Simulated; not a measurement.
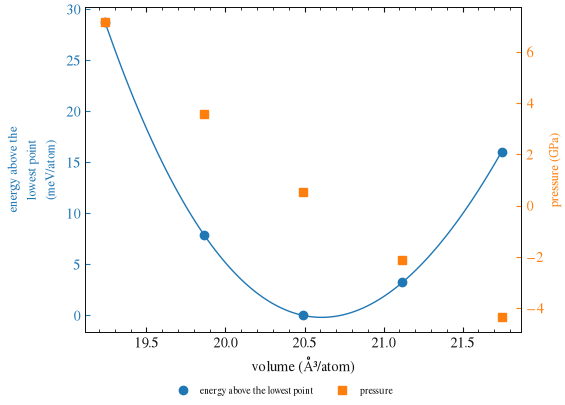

The figure shows the energy above the lowest point and pressure against volume for AlP, space group F-43m (No. 216) (one of a set of cubic test structures, which need not be the stable phase).

Calculation (development build): equation of state of a cubic crystal from periodic Kohn-Sham density functional theory without spin, third-order Birch-Murnaghan fit to the free energies; pressure corrected for the finite basis. Level: HSE06.

structure type zinc blende; atoms in cell 2; space group number 216; lattice centring face-centred primitive; k mesh 4×4×4; occupation method Fermi–Dirac; occupation width 0.05 eV; wave cutoff 900 eV; datasets hand-made PAW; density tolerance 1e-10 eV; bands 12; density cutoff ratio 5; search for lower states default; exchange singularity regularized.

Give the fitted equation-of-state parameters.

Answer. A third-order Birch–Murnaghan fit gives V0 = 20.61 Å³/atom, B0 = 90.5 GPa and B′ = 4.0.

How does the pressure vary with volume?

Answer. It falls from 7.2 GPa at volume 19.24 Å³/atom to −4.4 GPa at 21.75 Å³/atom, and changes sign near 20.62 Å³/atom.

Caveats: modest k-mesh, values are not fully converged in k.

The computed values:

```json
{"volume (Å³/atom)": "19.24", "energy above the lowest point (meV/atom)": "28.7", "pressure (GPa)": "7.2"}
{"volume (Å³/atom)": "19.86", "energy above the lowest point (meV/atom)": "7.9", "pressure (GPa)": "3.6"}
{"volume (Å³/atom)": "20.49", "energy above the lowest point (meV/atom)": "0.0", "pressure (GPa)": "0.5"}
{"volume (Å³/atom)": "21.12", "energy above the lowest point (meV/atom)": "3.2", "pressure (GPa)": "-2.1"}
{"volume (Å³/atom)": "21.75", "energy above the lowest point (meV/atom)": "16.0", "pressure (GPa)": "-4.4"}
```
